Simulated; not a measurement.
**Run report: GaP, band-structure calculation**

- system: GaP (I-4m2, 2 atoms in the cell)
- method: DFT, r2SCAN, plane waves, PAW, no spin polarisation

The structure was built on a prototype by a generator. The geometry comes from this level: r2SCAN (a point of a series of strains). It belongs to a series of runs on one base structure; here: uniaxial_z strain -3.0%. Figures and captions count atoms from 1; the log counts them from 0 in places.

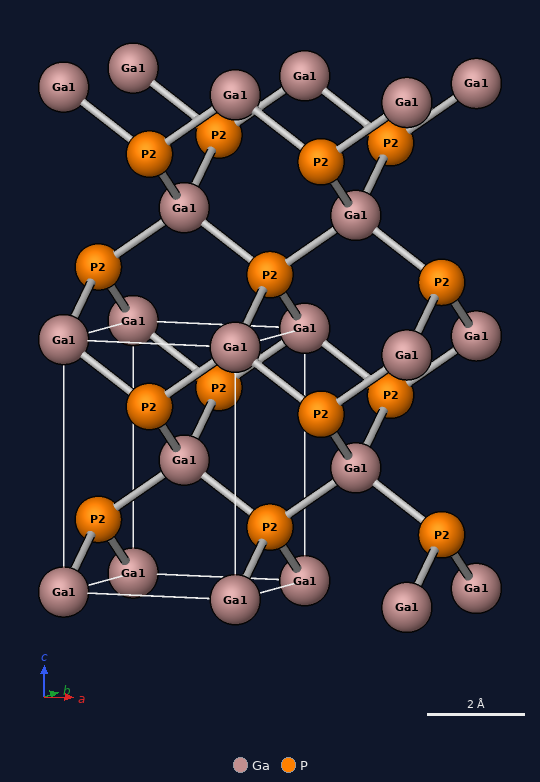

**Figure 1.** The structure (ball-and-stick view of the cell 2 times as large as that of the calculation, set on its symmetry axes, repeated 2 × 1 × 2, seen slightly off an axis; atoms are numbered from 1 in the order of the input). Near neighbours in the crystal (not all of them lie inside the picture): Ga has 4 P at 2.34 Å; P has 4 Ga at 2.34 Å.

Key numbers:

```tsv
quantity	value
outcome	converged
space group (tolerance 0.01 Å)	I-4m2 (119)
electrons treated	18
free energy	−4550.4661 eV
Fermi energy	7.409 eV
gap on the k-point mesh	1.53 eV
pressure	2.87 GPa
largest force (length of the vector)	under 0.001 eV/Å
hardware	2 threads of AMD EPYC (Zen 3), 1656 GiB of memory available, shared host
wall time	3.1 s (CPU time 6 s)
peak memory	0.61 GiB
```

Input file:
```yaml
crystal:
  lattice:
    - [0.0, 2.7253992874, 2.6436373088]
    - [2.7253992874, 0.0, 2.6436373088]
    - [2.7253992874, 2.7253992874, 0.0]
  atoms:
    - { symbol: Ga, position: [0.0, 0.0, 0.0] }
    - { symbol: P, position: [0.25, 0.25, 0.25] }
kpoints:
  mp_grid: { grid: [8, 8, 8] }
  band_path:
    path:
      - [0.0, 0.0, 0.0]
      - [-0.5, -0.5, 0.0]
      - [-0.375, -0.375, 0.25]
      - [-0.375, 0.0, 0.375]
      - [0.0, 0.0, 0.5]
      - [-0.5, -0.25, 0.25]
      - [0.421875, 0.421875, 0.0]
    npoints: 1
hamiltonian:
  xc: r2scan
scf:
  occupations: { method: fixed }
  n_extra_bands: 4
output:
  forces: true
  stress: true
  eigenvalues: true
  write_density: true
  write_potential: true
  elf: true
  volumetric_format: npy
```

Launched with:
```bash
dft run input.yaml --threads 2 --pin off --max-ram 29491MiB --backend cpu --events-out ev --progress --plain --runs-dir out
```

The program's output:
```
scf.n_extra_bands = 4 over 9 filled bands (N_el = 18.0): the run solves 13 bands
Engine: dft, x86_64-unknown-linux-gnu
Pseudopotentials: kind: paw
Pseudopotential: Ga, paw, valence charge 13, recommended cutoff 500 eV (meta_gga), Ga.paw
Pseudopotential: P, paw, valence charge 5, recommended cutoff 500 eV (meta_gga), P.paw
Functional definition: r2SCAN
  parameter k0 = 0.174
  parameter k1 = 0.065
  parameter a1 = 4.9479
  exchange = r2scan_x(k0 = k0, k1 = k1, a1 = a1)
  correlation = r2scan_c
Crystal: 2 atoms, lattice volume = 39.273 Å³
Basis set: ecut = 500 eV, 957 PW (Γ), exchange–correlation on 120×120×120 points (64 copies of the dense FFT grid, shifted against one another)
Bands: 13, of which v1, the nominal top of the filled ones, is band 9 counted from 1 (8 counted from 0)
Symmetry: 8 space group operations
Space group: I-4m2 (ITA 119), of the structure as read, at distance tolerance 3.4e-5 Å
k-points: 59 of 512 (time reversal used)
Non-local potential: Ga, projectors of the file, l = 0: 2, l = 1: 2, l = 2: 3, l = 3: 1
Non-local potential: P, projectors of the file, l = 0: 2, l = 1: 2, l = 2: 2
PAW form: soft (Blöchl's): semilocal exchange-correlation on the pseudo side does not see the compensation charge
PAW frozen core: Ga, regenerated for the run's functional (the file was generated under x = pbe(κ = 0.804, μ = 0.2195149727645171), c = pbe(β = 0.06672455060314922))
PAW frozen core: P, regenerated for the run's functional (the file was generated under x = pbe(κ = 0.804, μ = 0.2195149727645171), c = pbe(β = 0.06672455060314922))
PAW one-centre angular grid: Ga, 590 points (default); XC on 160 Gauss nodes
PAW one-centre angular grid: P, 302 points (default); XC on 160 Gauss nodes
Initial density: superposition of atomic densities (neutral atoms: chi_scale 0, normalization atom), corrected by the library's trained network
Initial wavefunctions: pseudopotential atomic-orbital guess
Functional: x = r2scan, c = r2scan; τ floored in thin density (d = 2e-4 eV/Å³)
SCF iter   1: F=—  HF=-4550.455172 eV  |F-HF|=—  |Δ(HF+E_count)|=         —  Δρ=8.76e-3  dr2=1.80e-2  dr2_τ=8.34e-3  ethr=1.77e-3  ⟨swp⟩=5.0  Hψ=4101  notcnv=0  defer=113
preconditioner: auto → none  [insulator: Δε(μ)=1.465 eV  Ē_g=16.539 eV  n_scr=14 (ndim 8)  ℏωp=25.1 eV  f_vac=0.009  ε∞_Penn≈3.3]
SCF iter   2: F=—  HF=-4550.467425 eV  |F-HF|=—  |Δ(HF+E_count)|=   1.23e-2  Δρ=2.39e-3  dr2=3.08e-3  dr2_τ=9.85e-5  ethr=1.00e-4  ⟨swp⟩=2.9  Hψ=1970  notcnv=0  defer=116
SCF iter   3: F=—  HF=-4550.465851 eV  |F-HF|=—  |Δ(HF+E_count)|=   1.57e-3  Δρ=1.71e-3  dr2=4.89e-4  dr2_τ=7.40e-6  ethr=1.71e-5  ⟨swp⟩=2.5  Hψ=1445  notcnv=0  defer=118
SCF iter   4: F=—  HF=-4550.466088 eV  |F-HF|=—  |Δ(HF+E_count)|=   2.37e-4  Δρ=2.71e-4  dr2=4.84e-5  dr2_τ=5.72e-7  ethr=2.72e-6  ⟨swp⟩=2.8  Hψ=1375  notcnv=0  defer=117
SCF iter   5: F=—  HF=-4550.466075 eV  |F-HF|=—  |Δ(HF+E_count)|=   1.32e-5  Δρ=9.69e-5  dr2=3.47e-6  dr2_τ=3.64e-8  ethr=2.69e-7  ⟨swp⟩=2.2  Hψ=960  notcnv=0  defer=99
SCF iter   6: F=-4550.466074 eV  HF=-4550.466074 eV  |F-HF|=7.75e-8  |Δ(HF+E_count)|=   8.01e-7  Δρ=1.03e-5  dr2=4.34e-8  dr2_τ=3.86e-9  ethr=5.56e-10  ⟨swp⟩=12.3  Hψ=7340  notcnv=0
SCF 1 converged in 6 iterations: F = -4550.466074 eV  dr2 = 4.34e-8
  greatest PAW one-centre occupation: 0.993 electrons in one spin orbital (limit 2), on the Ga atom at site 0 (counted from 0), in its partial waves of l = 2
```

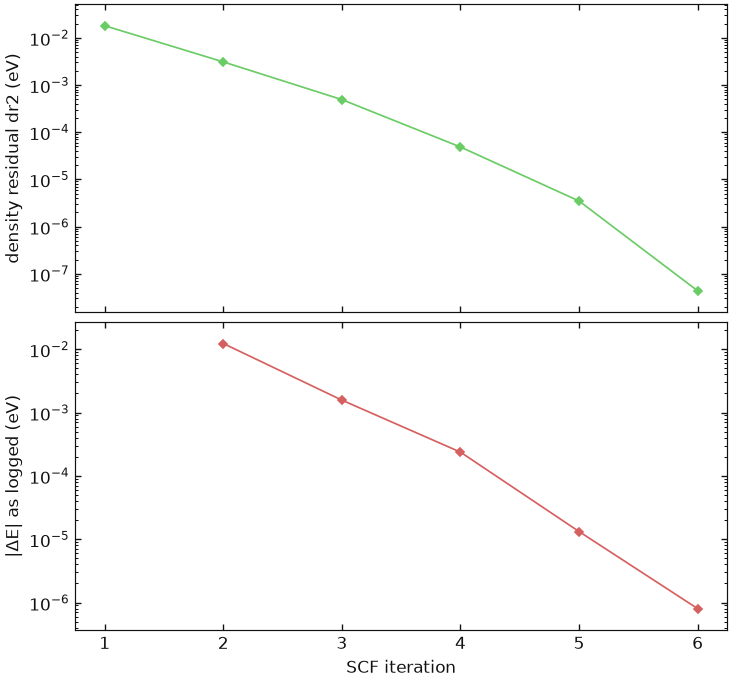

**Figure 2.** Convergence of the self-consistent field: density residual dr2 and size of the energy change against the SCF iteration. The residual falls at every step.

```
NSCF: frozen V_eff on 7 k-points
SCF converged after 6 iterations
Free energy (F): -4550.466074 eV
Harris-Foulkes:  -4550.466074 eV  (|F-HF|=7.75e-8)
Internal energy: -4550.466074 eV  (E = F + TS)
E sigma→0 (E₀):  -4550.466074 eV
Fermi energy:    7.408832 eV
--- Per-component energies (eV) ---
  E_band       = -61.930558
  E_kinetic    = 186.482577
  E_local      = -2182.086693  (includes V_loc(G=0)·N_el)
  E_nonlocal   = 460.429603
  E_hartree    = 1012.634879
  E_xc         = -121.514156
  E_vxc        = -125.565896  (∫ρ·V_xc dr)
  E_paw        = -2579.572882  (= ΣΔE_a)
  E_vpaw       = -432.509629  (= ΣTr[D̂ρ^β])
  E_aug_tail   = -0.000046  (compensation charges beyond the density's cutoff)
  E_vtau       = 6.043072  (kinetic-family band-sum trace: ∫τ·v_τ [+ j·A + Jᵃ·Aᵃ] dr)
  E_ewald      = -1326.095445
  E_core_change = -0.743912  (= ΣΔE_core)
  E_smearing   = -0.000000  (= −TS)
  E_closure    = 0.000000  (closes the sum)
  Σ components = -4550.466074   (vs F -4550.466074, Δ=0.00e0)
--- Forces (eV/Å), atoms counted from 1 ---
  atom   1  Ga     0.00000000     0.00000000     0.00000000
  atom   2  P     -0.00000000     0.00000000     0.00000000
  max |Σ_I F_I| component: 9.71e-17 eV/Å
--- Stress (GPa, compression-positive) ---
        2.079811       0.000000      -0.000000
        0.000000       2.079811       0.000000
       -0.000000       0.000000       4.445930
  P = ⅓ Tr σ = 2.8685 GPa (28.685 kbar)
--- Band table (eV; the first three rows and the last of 59) ---
  k-point 0: bands = ["-7.7529", "-7.7529", "-7.7438", "-7.6299", "-7.6251", "-5.9723", "7.2326", "7.2326", "7.4088", "9.9197", "11.4122", "11.4844", "11.4844"]
  k-point 1: bands = ["-7.7696", "-7.7472", "-7.7409", "-7.6302", "-7.6248", "-5.7494", "5.6527", "6.9678", "7.1166", "10.3503", "11.8060", "11.8551", "12.2591"]
  k-point 2: bands = ["-7.8092", "-7.7352", "-7.7294", "-7.6296", "-7.6223", "-5.1216", "3.2506", "6.4689", "6.6710", "9.9346", "12.3295", "12.4220", "14.3609"]
  k-point 58: bands = ["-7.8962", "-7.6766", "-7.6731", "-7.6731", "-7.5965", "-2.6268", "0.3275", "4.2289", "4.2289", "8.9870", "9.1473", "18.8125", "18.8125"]
```

File bands.tsv:
```
# k_distance	band_0	band_1	band_2	band_3	band_4	band_5	band_6	band_7	band_8	band_9	band_10	band_11	band_12
# fermi_ev = 7.408832
# lock_threshold_ev = 1e-6
# [0, 0, 0] at k_distance = 0.000000
# [-0.5, -0.5, 0] at k_distance = 1.188360
# [-0.375, -0.375, 0.25] at k_distance = 1.595904
# [-0.375, 0, 0.375] at k_distance = 2.305477
# [0, 0, 0.5] at k_distance = 3.015049
# [-0.5, -0.25, 0.25] at k_distance = 3.842838
# [0.421875, 0.421875, 0] at k_distance = 6.108414
# levels_relative_to = fermi_ev
# free_energy_ev = -4550.466074
# largest_residual_norms_ev = 1.110e-3 1.454e-3 1.308e-3 1.246e-3 2.154e-3 1.046e-3 1.072e-3 1.401e-3 1.355e-3 2.526e-3 2.020e-3 1.392e-3 2.244e-3
0.000000	-15.161704	-15.161704	-15.152591	-15.038769	-15.033959	-13.381152	-0.176233	-0.176233	0.000000	2.510827	4.003363	4.075613	4.075613
1.188360	-15.305041	-15.085453	-15.081910	-15.081910	-15.005286	-10.035652	-7.081355	-3.179899	-3.179899	1.578169	1.738424	11.403652	11.403652
1.595904	-15.287631	-15.102728	-15.093103	-15.064954	-15.016481	-10.123980	-6.902927	-4.351258	-2.718894	2.136527	4.866269	8.732144	8.895600
2.305477	-15.286950	-15.103627	-15.091085	-15.056676	-15.023637	-10.196009	-7.044984	-4.365820	-2.489212	2.420857	5.245748	8.596014	8.876505
3.015049	-15.264750	-15.131684	-15.125917	-15.032934	-15.022595	-11.112776	-7.148649	-1.467108	-1.202123	2.001562	4.786290	5.059908	8.790012
3.842838	-15.283866	-15.111835	-15.087278	-15.057728	-15.022857	-10.012398	-6.973022	-3.973456	-3.803851	4.812264	5.169137	6.318516	6.413873
6.108414	-15.298484	-15.086915	-15.086915	-15.082360	-15.006994	-10.467123	-6.531167	-3.064610	-3.064610	1.484732	2.147072	10.431567	10.431567
```

File v_z.tsv:
```
# z_ang	v_es[eV]	v_tot[eV]
# format = dft-planar-average/11
# xc	r2scan
# density_cutoff_ev	2000
# datasets	Ga=:simpson_from_first_knot:soft:shift=0	P=:simpson_from_first_knot:soft:shift=0
# lattice	0.000000000	2.725399287	2.643637309
# lattice	2.725399287	0.000000000	2.643637309
# lattice	2.725399287	2.725399287	0.000000000
# sites	2
# site	31	0.000000000	0.000000000	0.000000000
# site	15	1.362699644	1.362699644	1.321818654
0.000000	1.493914e0	-1.051443e1
0.128477	4.638628e-1	-1.189711e1
0.256953	-7.010540e-1	-1.324552e1
0.385430	-1.842555e0	-1.446064e1
0.513906	-2.770671e0	-1.534405e1
0.642383	-3.324802e0	-1.578523e1
0.770859	-3.408762e0	-1.573324e1
0.899336	-3.005658e0	-1.506694e1
1.027812	-2.181615e0	-1.384173e1
1.156289	-1.052193e0	-1.226263e1
1.284766	2.948310e-1	-1.044302e1
1.413242	1.847992e0	-8.407724e0
1.541719	3.569852e0	-6.216432e0
1.670195	5.316975e0	-4.041384e0
1.798672	6.899872e0	-2.040851e0
1.927148	8.152424e0	-3.386797e-1
2.055625	9.005072e0	8.907527e-1
2.184101	9.501145e0	1.654094e0
2.312578	9.725571e0	2.101752e0
2.441055	9.712306e0	2.203792e0
2.569531	9.463409e0	1.975430e0
2.698008	8.945613e0	1.467640e0
2.826484	8.157021e0	5.762658e-1
2.954961	7.203831e0	-6.857475e-1
3.083437	6.226245e0	-2.165374e0
3.211914	5.315405e0	-3.738317e0
3.340390	4.495836e0	-5.274897e0
3.468867	3.750340e0	-6.686991e0
3.597344	3.049303e0	-7.964064e0
3.725820	2.333837e0	-9.193841e0
```

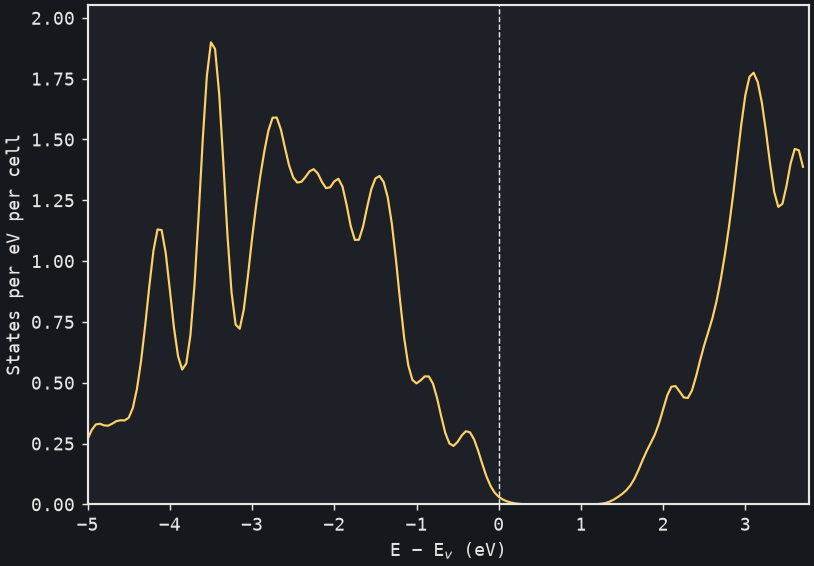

**Figure 3.** Density of states (the curve is built from the levels of the k mesh with Gaussians 0.3 eV wide, which also blur the band edges), with energies from the valence-band top. There is a gap of 1.53 eV on the k-point mesh. Small ripples come from the finite k-point mesh.

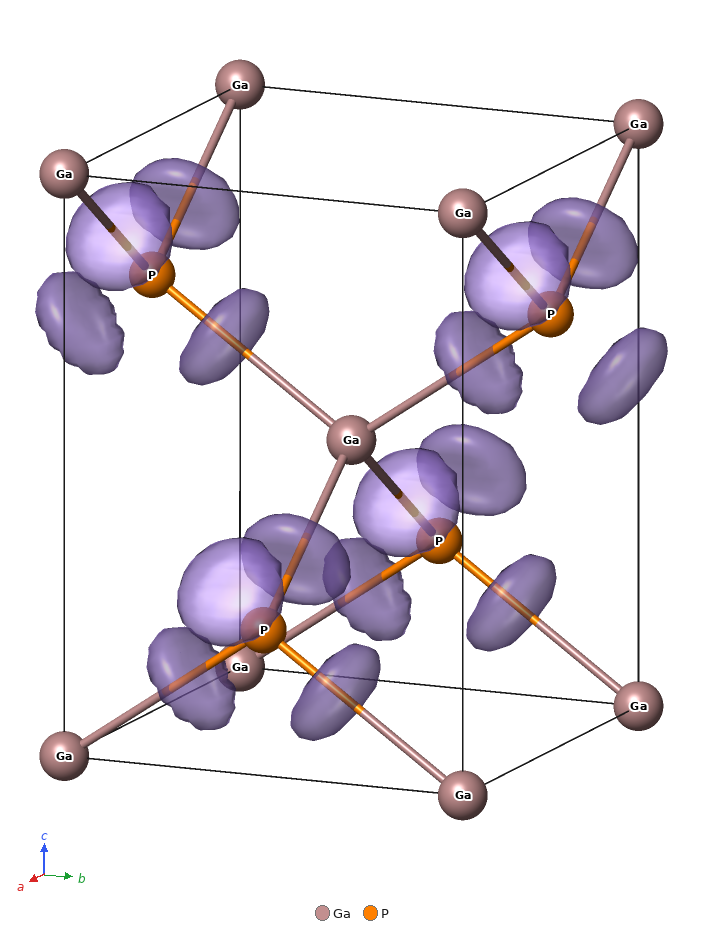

**Figure 4.** Isosurface of the ELF at 0.85 (purple), seen slightly off an axis. Only the valence region is drawn (cores and ρ < 0.01 e/Å³ removed). Sticks mark near contacts. The outline is the cell set on symmetry axes. Values along the shortest contacts: Ga–P (2.34 Å): the ELF is about 0.80 at the midpoint. The fields are those of the smooth PAW valence density.

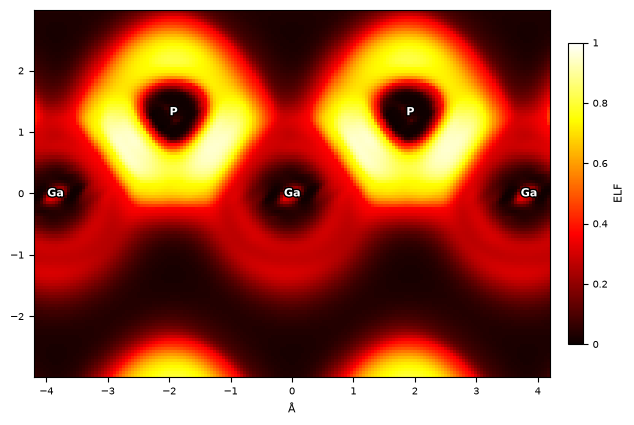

**Figure 5.** ELF on the (100) plane of the conventional cell. Atoms in the plane: Ga and P. Ga–P (2.34 Å): the ELF is about 0.80 at the midpoint.
